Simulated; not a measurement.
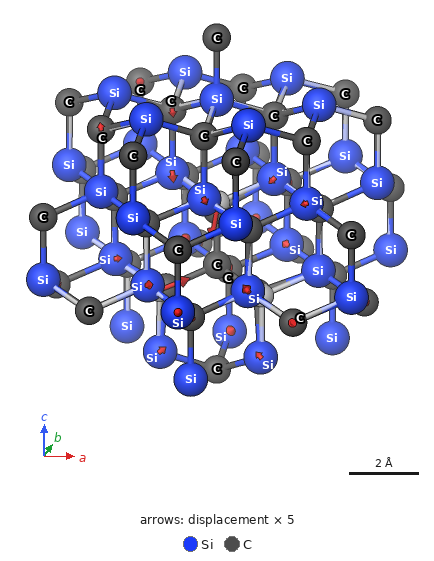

This is a relaxation of a defect cell of composition Si₄₇C₄₉ (cell charge −1). The starting structure is drawn faded, the final one solid; red arrows show the displacements, magnified 5 times.

The picture is a ball-and-stick view of the atoms within 5.8 Å of the atom that moves most (axes of the cell of the calculation (origin shifted)), seen slightly off an axis.

The calculation used DFT, PBEsol, PAW, plane waves. Set-up: plane-wave cutoff 420 eV; k-point mesh 1 × 1 × 1; mesh shifted by (0.25, 0.25, 0.25); collinear spin; atoms relaxed in a fixed cell; force threshold 0.03 eV/Å; at most 80 steps.

Q: Which element moves most?

A: Carbon: up to 0.25 Å, against 0.08 Å for silicon.

Q: What did the optimiser do to the structure, and how much energy did it gain?

A: A C atom moves most: 0.25 Å roughly along [−1 0 −3]. Largest moves by element: C 0.25 Å, Si 0.08 Å. The lattice vectors keep their values. Among the contacts that change: C–C 1.910 → 1.663 Å, C–C 1.886 → 1.662 Å, C–C 1.852 → 1.654 Å, C–Si 1.833 → 1.927 Å. Among the angles between lasting bonds that change: Si–C–Si 113.0° → 103.8°, Si–C–Si 111.2° → 104.2°, Si–C–Si 112.8° → 106.0°. After 5 geometry steps the energy has fallen by 2.635 eV per cell of the calculation. Largest force component: 2.4 eV/Å at the start, 0.0037 eV/Å at the end.

Limits of the set-up: the cell is charged, on a uniform background, and energies carry no finite-size correction.

The PBEsol relaxation behind this (96 atoms in its input) took 4.9 s of wall time on one NVIDIA GB200 GPU, with 8 threads of Arm Neoverse V2. Command: `dft run in.yaml --threads 8 --pin off --max-ram 118750MiB --runs-dir r --events-out ev --progress --plain --backend cuda --devices 0, --max-vram 170GiB`. The host was shared with other jobs. The program was a development build.
